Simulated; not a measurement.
System: CoGe.

```cif
data_structure
_symmetry_space_group_name_H-M 'P 1'
_symmetry_Int_Tables_number 1
_cell_length_a 2.8617
_cell_length_b 2.8617
_cell_length_c 2.8919
_cell_angle_alpha 90.000
_cell_angle_beta 90.000
_cell_angle_gamma 90.000
_cell_volume 23.68
loop_
_atom_site_label
_atom_site_type_symbol
_atom_site_fract_x
_atom_site_fract_y
_atom_site_fract_z
_atom_site_occupancy
Co1 Co 0.00000 0.00000 0.00000 1
Ge1 Ge 0.50000 0.50000 0.50000 1
```

Space group P4/mmm; started from the CuAu (L1_0) prototype, which need not be the ambient phase; spin-polarised.

The calculation used DFT PBEsol, scalar-relativistic, plane waves, PAW.

> Predict the valence pseudo-density, electron localisation function and spin density between the atoms.

Co–Ge (2.49 Å): ρ at the midpoint is about 0.37 e/Å³; the ELF is about 0.40 at the midpoint.
The largest spin moments sit on Co: +0.7 μB in one cell of 2 atoms: parallel main moments, as the calculation's own cell holds one site of this kind. The cell of the calculation (2 atoms) carries 0.7 μB of net spin moment.

> Metal or insulator at this level of theory?

It is gapless in this calculation (a metal or semimetal).

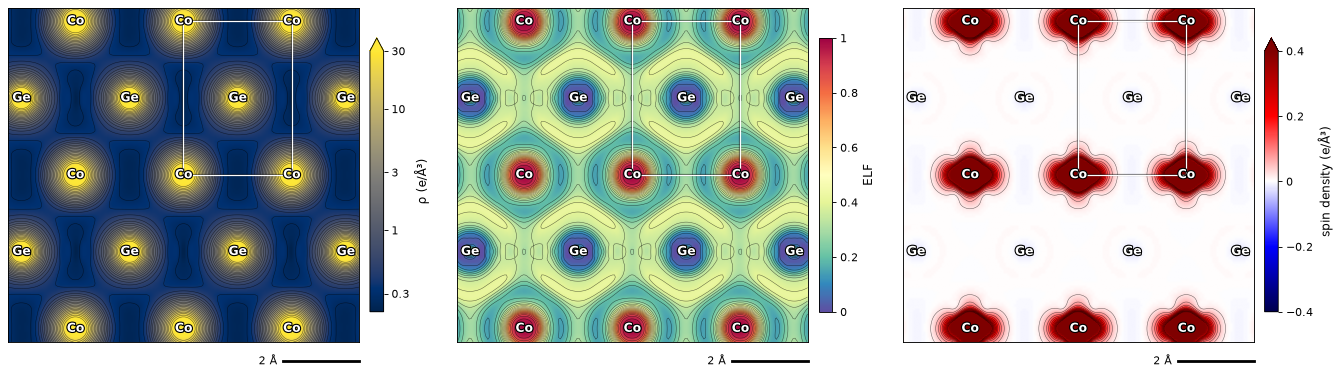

Computed valence pseudo-density, electron localisation function and spin density on the (101) plane of the conventional cell, in this order. 

The density is the valence pseudo-density of a PAW calculation; it isn't the true density close to the nuclei.

A run of the PBEsol single point behind this (2 atoms in its input) took 53 s (wall time) on one thread of Intel Xeon at 2.7 GHz, with a peak memory of 0.51 GiB. The command was `dft run input.yaml --threads 1 --pin off --max-ram 2560MiB --backend cpu --events-out ev --progress --plain --runs-dir out`. The host was shared with other jobs. The program was a development build.
